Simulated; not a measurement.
# Mo: geometry relaxation

Mo (Pm-3m, 3 atoms in the cell), computed with DFT PBE, scalar-relativistic, plane waves, PAW, no spin polarisation.

The structure was made by a generator, so it may or may not be a known phase.

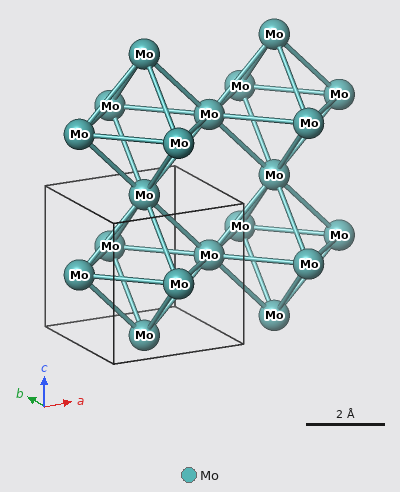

*The structure as given in the input (ball-and-stick view of the cell of the calculation, repeated 2 × 1 × 2, seen slightly off an axis). An atom can appear more than once, as a periodic image.*

## Input
```yaml
crystal:
  lattice:
    - [3.8080641382, 0.0, 0.0]
    - [0.0, 3.8080641382, 0.0]
    - [0.0, 0.0, 3.8080641382]
  atoms:
    - { symbol: Mo, position: [0.0, 0.5, 0.5] }
    - { symbol: Mo, position: [0.5, 0.0, 0.5] }
    - { symbol: Mo, position: [0.5, 0.5, 0.0] }
basis:
  ecutwfc: 420
kpoints:
  mp_grid: { grid: [12, 12, 12] }
hamiltonian:
  xc: pbe
scf:
  occupations: { method: gaussian, width: 0.1 }
output:
  forces: true
  stress: true
  eigenvalues: true
  write_density: true
  write_potential: true
  elf: true
  volumetric_format: npy
relax:
  adjacent_minimum: "off"
  f_tol: 0.01
  max_steps: 80
  cell: { stress_tol: 0.05 }
```

Hardware: 1 thread of Arm Neoverse N1, 98 GiB of memory available, shared host.

Command:
```bash
dft run input.yaml --threads 1 --pin off --max-ram 2560MiB --backend cpu --events-out ev --progress --plain --runs-dir out
```

## The program's output
```
Engine: dft, aarch64-unknown-linux-gnu
Pseudopotentials: kind: paw
Pseudopotential: Mo, paw, valence charge 14, recommended cutoff 420 eV (normal), Mo.paw
Functional definition: PBE
  parameter kappa = 0.804
  parameter beta = 0.06672455060314922
  exchange = pbe_x(kappa = kappa, mu = beta*pi^2/3)
  correlation = pbe_c(beta = beta)
Crystal: 3 atoms, lattice volume = 55.222 Å³
Basis set: ecut = 420 eV, 1045 PW (Γ), exchange–correlation on 54×54×54 points (8 copies of the dense FFT grid, shifted against one another)
Bands: 26, of which v1, the nominal top of the filled ones, is band 21 counted from 1 (20 counted from 0)
Symmetry: 48 space group operations
Space group: Pm-3m (ITA 221), of the structure as read, at distance tolerance 3.8e-5 Å
k-points: 84 of 1728
Non-local potential: Mo, projectors of the file, l = 0: 3, l = 1: 2, l = 2: 2, l = 3: 1
PAW form: soft (Blöchl's): semilocal exchange-correlation on the pseudo side does not see the compensation charge
PAW one-centre angular grid: Mo, 590 points (default); XC on 64 Gauss nodes
Initial density: superposition of atomic densities (neutral atoms: chi_scale 0, normalization atom), corrected by the library's trained network
Initial wavefunctions: pseudopotential atomic-orbital guess
Functional: x = pbe(κ = 0.804, μ = 0.2195149727645171), c = pbe(β = 0.06672455060314922)
SCF iter   1: F=—  HF=-14864.919990 eV  |F-HF|=—  |Δ(HF+E_count)|=         —  Δρ=4.16e-3  dr2=6.96e-3  ethr=1.77e-3  ⟨swp⟩=5.1  Hψ=8879  notcnv=0
preconditioner: auto → Kerker (q_TF=auto, 2.607 Å⁻¹)  [metal: Δε(μ)=0.018 eV  Ē_g=3.852 eV  σ=0.100 eV  W_gap=0.10  n_scr=18 (ndim 8)  ℏωp=21.2 eV  f_vac=0.003  D(μ)=2.09/eV (n_scr^D=18)]
SCF iter   2: F=—  HF=-14864.920614 eV  |F-HF|=—  |Δ(HF+E_count)|=   6.24e-4  Δρ=2.41e-3  dr2=2.46e-3  ethr=1.66e-5  ⟨swp⟩=2.2  Hψ=3682  notcnv=0
SCF iter   3: F=—  HF=-14864.921003 eV  |F-HF|=—  |Δ(HF+E_count)|=   3.88e-4  Δρ=3.06e-4  dr2=9.59e-5  ethr=5.87e-6  ⟨swp⟩=2.0  Hψ=2797  notcnv=0
SCF iter   4: F=—  HF=-14864.921018 eV  |F-HF|=—  |Δ(HF+E_count)|=   1.57e-5  Δρ=1.24e-4  dr2=1.23e-5  ethr=2.28e-7  ⟨swp⟩=2.0  Hψ=2744  notcnv=0
SCF iter   5: F=—  HF=-14864.921020 eV  |F-HF|=—  |Δ(HF+E_count)|=   1.18e-6  Δρ=2.94e-5  dr2=4.53e-7  ethr=2.94e-8  ⟨swp⟩=2.0  Hψ=2605  notcnv=0
SCF iter   6: F=-14864.921020 eV  HF=-14864.921020 eV  |F-HF|=3.84e-10  |Δ(HF+E_count)|=   1.51e-7  Δρ=3.31e-6  dr2=5.30e-9  ethr=2.38e-10  ⟨swp⟩=9.9  Hψ=13986  notcnv=0
SCF 1 converged in 6 iterations: F = -14864.921020 eV  dr2 = 5.30e-9
  greatest PAW one-centre occupation: 0.998 electrons in one spin orbital (limit 2), on the Mo atom at site 1 (counted from 0), in its partial waves of l = 0
relax step   1: F+E_penalty+E_count = -14864.92101971 eV  Δ(F+E_penalty+E_count) = +0.000e0 eV  max|allowed force component| = 2.665e-29 eV/Å  Δτ_max = 0.0000 Å  P = -0.763 GPa  Ω = 55.222 Å³  (6 SCF iters, dr2 threshold 1.00e-7 eV, accepted)
Crystal: 3 atoms, lattice volume = 54.682 Å³
Initial density: handed on by an earlier stage of this run
Initial wavefunctions: those handed on with the density
iter 1 solved again at ethr=1.95e-7 eV; its pass at ethr=3.10e-3 eV (dr2=8.18e-5 eV) is discarded
SCF iter   1: F=—  HF=-14864.920650 eV  |F-HF|=—  |Δ(HF+E_count)|=         —  Δρ=4.62e-4  dr2=7.18e-5  ethr=1.95e-7  ⟨swp⟩=3.0  Hψ=12894  notcnv=0
preconditioner: auto → Kerker (q_TF=auto, 2.611 Å⁻¹)  [metal: Δε(μ)=0.024 eV  Ē_g=3.891 eV  σ=0.100 eV  W_gap=0.13  n_scr=18 (ndim 8)  ℏωp=21.3 eV  f_vac=0.000  D(μ)=2.01/eV (n_scr^D=18)]
SCF iter   2: F=—  HF=-14864.920664 eV  |F-HF|=—  |Δ(HF+E_count)|=   1.42e-5  Δρ=2.73e-4  dr2=2.82e-5  ethr=1.71e-7  ⟨swp⟩=1.0  Hψ=2184  notcnv=0
SCF iter   3: F=—  HF=-14864.920668 eV  |F-HF|=—  |Δ(HF+E_count)|=   4.04e-6  Δρ=3.28e-5  dr2=8.48e-7  ethr=6.71e-8  ⟨swp⟩=2.5  Hψ=3374  notcnv=0
iter 4 did not close the SCF: its close was put off for the readings that it lacked (scf_convergence_deferred on its scf_iter line)
SCF iter   4: F=-14864.920668 eV  HF=-14864.920668 eV  |F-HF|=1.02e-8  |Δ(HF+E_count)|=   7.11e-8  Δρ=8.48e-6  dr2=6.61e-8  ethr=2.02e-9  ⟨swp⟩=2.2  Hψ=3030  notcnv=0
iter 5 did not close the SCF: its close was put off for the readings that it lacked (scf_convergence_deferred on its scf_iter line)
SCF iter   5: F=-14864.920668 eV  HF=-14864.920668 eV  |F-HF|=8.00e-11  |Δ(HF+E_count)|=   1.58e-9  Δρ=2.70e-6  dr2=6.43e-9  ethr=1.57e-10  ⟨swp⟩=2.0  Hψ=2638  notcnv=0
SCF iter   6: F=-14864.920668 eV  HF=-14864.920668 eV  |F-HF|=6.91e-11  |Δ(HF+E_count)|=  8.44e-10  Δρ=5.21e-7  dr2=1.09e-10  ethr=1.53e-11  ⟨swp⟩=5.2  Hψ=11484  notcnv=0
SCF 2 converged in 6 iterations: F = -14864.920668 eV  dr2 = 1.09e-10
relax step   2: F+E_penalty+E_count = -14864.92066768 eV  Δ(F+E_penalty+E_count) = +3.520e-4 eV  max|allowed force component| = 6.065e-29 eV/Å  Δτ_max = 0.0000 Å  P = +1.062 GPa  Ω = 54.682 Å³  energy of the carried Pulay correction = +1.254e-4 eV  (6 SCF iters, dr2 threshold 3.00e-7 eV, rejected (line search))
Crystal: 3 atoms, lattice volume = 54.995 Å³
iter 1 solved again at ethr=7.00e-8 eV; its pass at ethr=3.10e-3 eV (dr2=2.94e-5 eV) is discarded
SCF iter   1: F=—  HF=-14864.921614 eV  |F-HF|=—  |Δ(HF+E_count)|=         —  Δρ=2.68e-4  dr2=2.44e-5  ethr=7.00e-8  ⟨swp⟩=3.0  Hψ=12760  notcnv=0
preconditioner: auto → Kerker (q_TF=auto, 2.608 Å⁻¹)  [metal: Δε(μ)=0.024 eV  Ē_g=3.866 eV  σ=0.100 eV  W_gap=0.13  n_scr=18 (ndim 8)  ℏωp=21.2 eV  f_vac=0.000  D(μ)=2.01/eV (n_scr^D=18)]
SCF iter   2: F=—  HF=-14864.921619 eV  |F-HF|=—  |Δ(HF+E_count)|=   5.34e-6  Δρ=1.59e-4  dr2=9.57e-6  ethr=5.82e-8  ⟨swp⟩=1.0  Hψ=2184  notcnv=0
SCF iter   3: F=—  HF=-14864.921620 eV  |F-HF|=—  |Δ(HF+E_count)|=   2.39e-7  Δρ=1.93e-5  dr2=2.96e-7  ethr=2.28e-8  ⟨swp⟩=2.5  Hψ=3365  notcnv=0
SCF iter   4: F=—  HF=-14864.921620 eV  |F-HF|=—  |Δ(HF+E_count)|=   2.65e-7  Δρ=5.03e-6  dr2=2.32e-8  ethr=7.04e-10  ⟨swp⟩=2.1  Hψ=2980  notcnv=0
SCF iter   5: F=—  HF=-14864.921620 eV  |F-HF|=—  |Δ(HF+E_count)|=  3.20e-10  Δρ=1.60e-6  dr2=2.30e-9  ethr=5.52e-11  ⟨swp⟩=2.0  Hψ=2642  notcnv=0
SCF iter   6: F=—  HF=-14864.921620 eV  |F-HF|=—  |Δ(HF+E_count)|=  3.02e-10  Δρ=3.14e-7  dr2=4.07e-11  ethr=5.48e-12  ⟨swp⟩=2.0  Hψ=2796  notcnv=0
SCF iter   7: F=-14864.921620 eV  HF=-14864.921620 eV  |F-HF|=1.82e-12  |Δ(HF+E_count)|=  2.36e-11  Δρ=9.00e-8  dr2=3.85e-12  ethr=1.00e-12  ⟨swp⟩=5.2  Hψ=8636  notcnv=0
SCF 3 converged in 7 iterations: F = -14864.921620 eV  dr2 = 3.85e-12
  greatest PAW one-centre occupation: 0.998 electrons in one spin orbital (limit 2), on the Mo atom at site 2 (counted from 0), in its partial waves of l = 0
relax step   3: F+E_penalty+E_count = -14864.92161998 eV  Δ(F+E_penalty+E_count) = -6.003e-4 eV  max|allowed force component| = 5.259e-30 eV/Å  Δτ_max = 0.0000 Å  P = -0.007 GPa  Ω = 54.995 Å³  energy of the carried Pulay correction = +5.259e-5 eV  (7 SCF iters, accepted)
Initial wavefunctions: pseudopotential atomic-orbital guess (no wavefunctions were taken with the density)
iter 1 solved again at ethr=1.49e-8 eV; its pass at ethr=3.10e-3 eV (dr2=6.24e-6 eV) is discarded
SCF iter   1: F=—  HF=-14864.921570 eV  |F-HF|=—  |Δ(HF+E_count)|=         —  Δρ=7.86e-6  dr2=4.75e-9  ethr=1.49e-8  ⟨swp⟩=3.8  Hψ=15756  notcnv=0
preconditioner: auto → Kerker (q_TF=auto, 2.608 Å⁻¹)  [metal: Δε(μ)=0.024 eV  Ē_g=3.865 eV  σ=0.100 eV  W_gap=0.13  n_scr=18 (ndim 8)  ℏωp=21.2 eV  f_vac=0.000  D(μ)=2.01/eV (n_scr^D=18)]
SCF iter   2: F=—  HF=-14864.921571 eV  |F-HF|=—  |Δ(HF+E_count)|=   8.35e-7  Δρ=4.22e-6  dr2=1.33e-9  ethr=1.13e-11  ⟨swp⟩=2.5  Hψ=4048  notcnv=0
iter 3 did not close the SCF: its close was put off for the readings that it lacked (scf_convergence_deferred on its scf_iter line)
SCF iter   3: F=-14864.921571 eV  HF=-14864.921571 eV  |F-HF|=1.82e-12  |Δ(HF+E_count)|=  7.20e-10  Δρ=2.70e-7  dr2=1.16e-11  ethr=3.16e-12  ⟨swp⟩=2.8  Hψ=3891  notcnv=0
iter 4 did not close the SCF: its close was put off for the readings that it lacked (scf_convergence_deferred on its scf_iter line)
SCF iter   4: F=-14864.921571 eV  HF=-14864.921571 eV  |F-HF|=5.46e-12  |Δ(HF+E_count)|=  3.64e-12  Δρ=8.50e-8  dr2=1.03e-12  ethr=1.00e-12  ⟨swp⟩=1.0  Hψ=2184  notcnv=0
iter 5 did not close the SCF: its close was put off for the readings that it lacked (scf_convergence_deferred on its scf_iter line)
SCF iter   5: F=-14864.921571 eV  HF=-14864.921571 eV  |F-HF|=5.46e-12  |Δ(HF+E_count)|=    0.00e0  Δρ=1.80e-8  dr2=8.79e-14  ethr=1.00e-12  ⟨swp⟩=1.0  Hψ=2184  notcnv=0
iter 6 did not close the SCF: its close was put off for the readings that it lacked (scf_convergence_deferred on its scf_iter line)
SCF iter   6: F=-14864.921571 eV  HF=-14864.921571 eV  |F-HF|=3.64e-12  |Δ(HF+E_count)|=  5.46e-12  Δρ=3.06e-9  dr2=6.73e-15  ethr=1.00e-12  ⟨swp⟩=1.0  Hψ=2184  notcnv=0
SCF iter   7: F=-14864.921571 eV  HF=-14864.921571 eV  |F-HF|=0.00e0  |Δ(HF+E_count)|=  3.64e-12  Δρ=1.39e-9  dr2=1.35e-15  ethr=1.00e-12  ⟨swp⟩=2.1  Hψ=6176  notcnv=0
SCF 4 converged in 7 iterations: F = -14864.921571 eV  dr2 = 1.35e-15
relax step   4: F+E_penalty+E_count = -14864.92157122 eV  Δ(F+E_penalty+E_count) = +4.876e-5 eV  max|allowed force component| = 4.142e-30 eV/Å  Δτ_max = 0.0000 Å  P = -0.006 GPa  Ω = 54.995 Å³  stress off target by 6.29e-3 GPa  SCF on the basis re-selected at this cell (its energy is not comparable with the rows above)  (7 SCF iters)
```

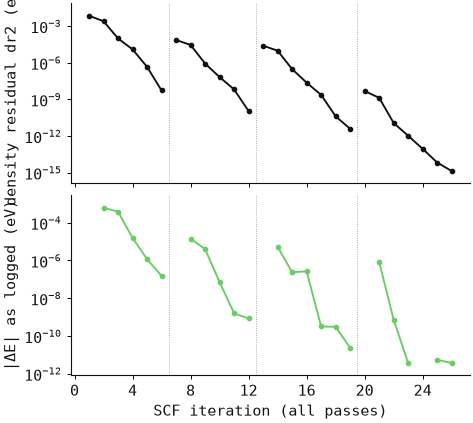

*Convergence of the self-consistent field: density residual dr2 and size of the energy change against the SCF iteration. The dotted lines part the SCF passes of the relaxation: geometry steps, rejected trials and re-solves on a re-selected basis.*

The passes take 6, 6, 7 and 7 iterations.

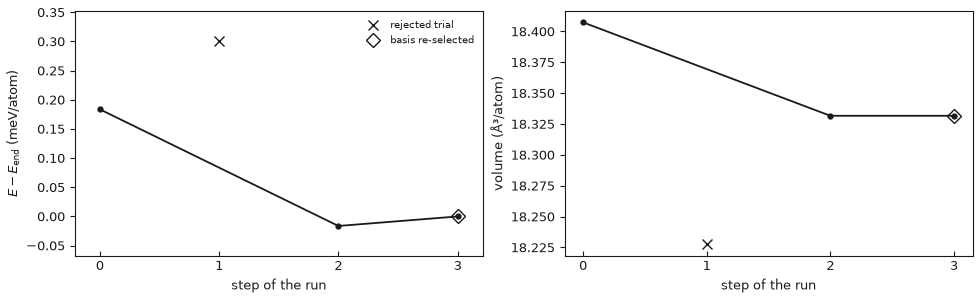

*Progress of the relaxation, step by step (the first geometry is step 0 here and step 1 in the log).*

After 2 geometry steps the energy has fallen by 0.2 meV per atom. All forces vanish by symmetry, so only the cell relaxes. Pressure: −0.76 GPa at the start and −0.01 GPa at the end. The line search rejected the trial step at point 1 (counted from 0) and went back. No atom moves by more than 0.005 Å relative to the cell. Cell: a = b = c 3.808 → 3.803 Å (−0.1 %). Volume −0.4 %. The space group stays Pm-3m (No. 221). A last SCF at the same geometry on a re-selected plane-wave basis shifts the energy by +0.0 meV per atom.

```
basis re-selected at this cell: Δ(F+E_penalty+E_count) = +4.876e-5 eV, ΔP = +0.000 GPa vs the last step (what re-selecting the basis moved, of the pressure what is left beyond the Pulay correction that the steps carried, after the strain that the cell walked since its last selection, with what the two solves' SCF thresholds leave and, on support functions, any second-order correction that the steps lacked; it is no measure of the basis error at this ecutwfc). This SCF's stress stands 6.29e-3 GPa from its target on what of the cell is left free (relax.cell.stress_tol is 5.00e-2 GPa) and its largest allowed force component is 4.14e-30 eV/Å (relax.f_tol is 1.00e-2 eV/Å): within both
SCF converged after 7 iterations
Free energy (F): -14864.921571 eV
Harris-Foulkes:  -14864.921571 eV  (|F-HF|=0.00e0)
Internal energy: -14864.911528 eV  (E = F + TS)
E sigma→0 (E₀):  -14864.916550 eV
Entropy (-TS):   -0.010043 eV (-3.348 meV/atom)
Fermi energy:    17.078574 eV
--- Per-component energies (eV) ---
  E_band       = -313.784902
  E_kinetic    = 1322.935281
  E_local      = -3071.997582  (includes V_loc(G=0)·N_el)
  E_nonlocal   = 433.109961
  E_hartree    = 1060.056545
  E_xc         = -548.153980
  E_vxc        = -683.931449  (∫ρ·V_xc dr)
  E_paw        = -9605.270328  (= ΣΔE_a)
  E_vpaw       = -434.014345  (= ΣTr[D̂ρ^β])
  E_aug_tail   = 0.000141  (compensation charges beyond the density's cutoff)
  E_ewald      = -4455.591566
  E_smearing   = -0.010043  (= −TS)
  E_closure    = 0.000000  (closes the sum)
  Σ components = -14864.921571   (vs F -14864.921571, Δ=0.00e0)
--- Forces (eV/Å), atoms counted from 1 ---
  atom   1  Mo    -0.00000000     0.00000000     0.00000000
  atom   2  Mo    -0.00000000    -0.00000000    -0.00000000
  atom   3  Mo     0.00000000    -0.00000000     0.00000000
  max |Σ_I F_I| component: 6.51e-30 eV/Å
--- Stress (GPa, compression-positive) ---
       -0.006286       0.000000       0.000000
        0.000000      -0.006286       0.000000
       -0.000000       0.000000      -0.006286
  P = ⅓ Tr σ = -0.0063 GPa (-0.063 kbar)
--- Band table (eV; the first three rows and the last of 84) ---
  k-point 0: bands = ["-43.8113", "-43.4107", "-43.4107", "-18.3929", "-18.3929", "-18.3929", "-17.5057", "-17.5057", "-17.5057", "-17.0563", "-17.0563", "-17.0563", "10.5058", "11.7637", "13.2400", "13.2400", "13.2400", "13.7592", "13.7592", "18.5509", "18.5509", "18.5509", "20.3837", "20.3837", "21.8849", "22.5722"]
  k-point 1: bands = ["-43.8053", "-43.4169", "-43.4106", "-18.3804", "-18.3804", "-18.3733", "-17.5103", "-17.5103", "-17.5080", "-17.0827", "-17.0662", "-17.0662", "10.6056", "11.8483", "13.2668", "13.3169", "13.3169", "13.7761", "13.8545", "18.4752", "18.4752", "18.4819", "20.2176", "20.3879", "21.6332", "21.6332"]
  k-point 2: bands = ["-43.7880", "-43.4347", "-43.4104", "-18.3447", "-18.3447", "-18.3152", "-17.5248", "-17.5248", "-17.5142", "-17.1594", "-17.0930", "-17.0930", "10.8934", "12.0931", "13.3429", "13.5445", "13.5445", "13.8267", "14.1333", "18.2583", "18.2583", "18.2935", "19.7547", "20.3933", "20.6917", "20.6917"]
  k-point 83: bands = ["-43.5415", "-43.5415", "-43.5415", "-18.9235", "-18.2333", "-18.2333", "-18.2333", "-17.1320", "-17.1320", "-17.0556", "-17.0556", "-17.0556", "12.6996", "13.0555", "13.0555", "13.0555", "16.0303", "16.0303", "16.0303", "18.2237", "18.2237", "18.2237", "19.3399", "19.5383", "19.5383", "20.0277"]
--- Relaxed structure (3 steps of the walk, 2 accepted, 1 SCFs on fresh bases) ---
  F+E_penalty+E_count = -14864.92157122 eV   max|allowed force component| = 4.142e-30 eV/Å   (the final SCF, on the basis selected at the relaxed cell)
  cell:  # Å, volume = 54.9950 Å³
    - [3.802837739707601, 6.419766481290786e-34, 0.0]
    - [6.419766481290786e-34, 3.802837739707601, 1.2839532962581572e-34]
    - [0.0, 1.2839532962581572e-34, 3.802837739707601]
  atoms:
    - { symbol: Mo, position: [-4.468862595274151e-48, 0.5, 0.5] }
    - { symbol: Mo, position: [0.5, -1.9083540030058277e-48, 0.5] }
    - { symbol: Mo, position: [0.5, 0.5, -6.4146353042212696e-49] }
```

## Trajectory as extended XYZ (Å, eV, eV/Å), 4 frames, from step=1 to step=4
```
3
Lattice="3.8081 0.0000 0.0000 0.0000 3.8081 0.0000 0.0000 0.0000 3.8081" Properties=species:S:1:pos:R:3:forces:R:3 step=1 energy=-14864.92102 pressure_GPa=-0.76
Mo    0.0000    1.9040    1.9040    0.0000   0.0000   0.0000
Mo    1.9040    0.0000    1.9040    0.0000   0.0000   0.0000
Mo    1.9040    1.9040    0.0000    0.0000   0.0000   0.0000
3
Lattice="3.7956 0.0000 0.0000 0.0000 3.7956 0.0000 0.0000 0.0000 3.7956" Properties=species:S:1:pos:R:3:forces:R:3 step=2 energy=-14864.92067 pressure_GPa=1.06 accepted=F
Mo    0.0000    1.8978    1.8978    0.0000   0.0000   0.0000
Mo    1.8978    0.0000    1.8978    0.0000   0.0000   0.0000
Mo    1.8978    1.8978    0.0000    0.0000   0.0000   0.0000
3
Lattice="3.8028 0.0000 0.0000 0.0000 3.8028 0.0000 0.0000 0.0000 3.8028" Properties=species:S:1:pos:R:3:forces:R:3 step=3 energy=-14864.92162 pressure_GPa=-0.01
Mo    0.0000    1.9014    1.9014    0.0000   0.0000   0.0000
Mo    1.9014    0.0000    1.9014    0.0000   0.0000   0.0000
Mo    1.9014    1.9014    0.0000    0.0000   0.0000   0.0000
3
Lattice="3.8028 0.0000 0.0000 0.0000 3.8028 0.0000 0.0000 0.0000 3.8028" Properties=species:S:1:pos:R:3:forces:R:3 step=4 energy=-14864.92157 pressure_GPa=-0.01
Mo    0.0000    1.9014    1.9014    0.0000   0.0000   0.0000
Mo    1.9014    0.0000    1.9014    0.0000   0.0000   0.0000
Mo    1.9014    1.9014    0.0000    0.0000   0.0000   0.0000
```

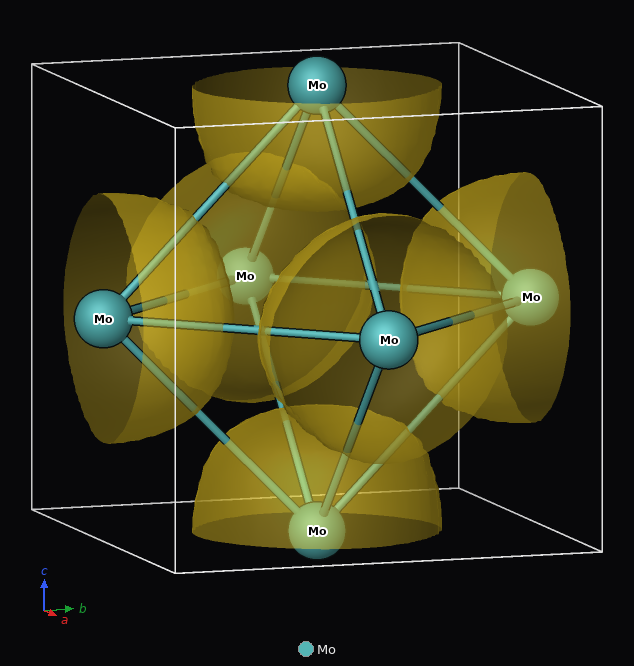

*Isosurface of the valence electron density at 0.5 e/Å³ (yellow), seen slightly off an axis. Sticks mark near contacts. The outline is the cell set on symmetry axes.*

At this value the density breaks into separate islands; it holds about 75 % of the electrons treated as valence (semicore included). It is pinched off along the Mo–Mo (2.69 Å) contacts. On the grid the lowest density along these lines, outside the cores, is 0.41 e/Å³ (Mo–Mo, 2.69 Å). In a PAW calculation such maps are meaningful between the atoms, not at the nuclei.

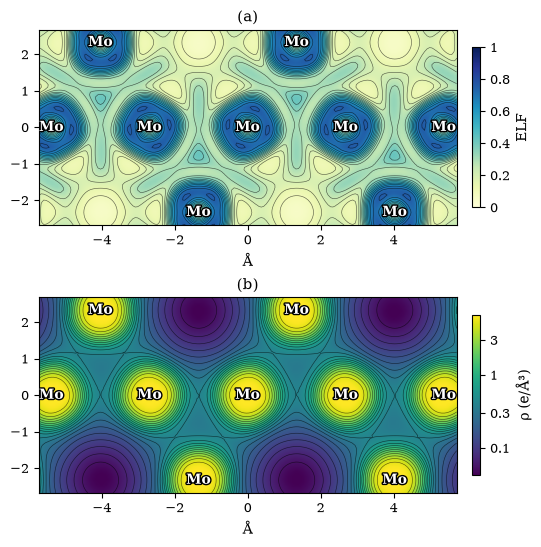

*(a) electron localisation function; (b) valence pseudo-density on the (111) plane of the conventional cell.*

Atoms in the plane: Mo. Mo–Mo (2.69 Å): ρ is about 0.41 e/Å³ halfway; the ELF is about 0.30 at the midpoint; no localised pair between them. Away from the nuclei the density in this plane falls to 0.04 e/Å³ at its lowest. The strong features right at Mo lie inside the PAW spheres (semicore, d or f shells) and say nothing about bonding.

## Results in brief

```tsv
quantity	value
outcome	converged
space group (tolerance 0.01 Å)	Pm-3m (221)
electrons treated	42
free energy	−14864.9216 eV
Fermi energy	17.079 eV
gap on the k-point mesh	none (metallic)
pressure	−0.01 GPa
final volume	55.00 Å³
largest force (length of the vector) at the end	under 0.001 eV/Å
final cell	a = 3.803 Å, b = 3.803 Å, c = 3.803 Å, α = 90.00°, β = 90.00°, γ = 90.00°
wall time	51 s
peak memory	0.38 GiB
```
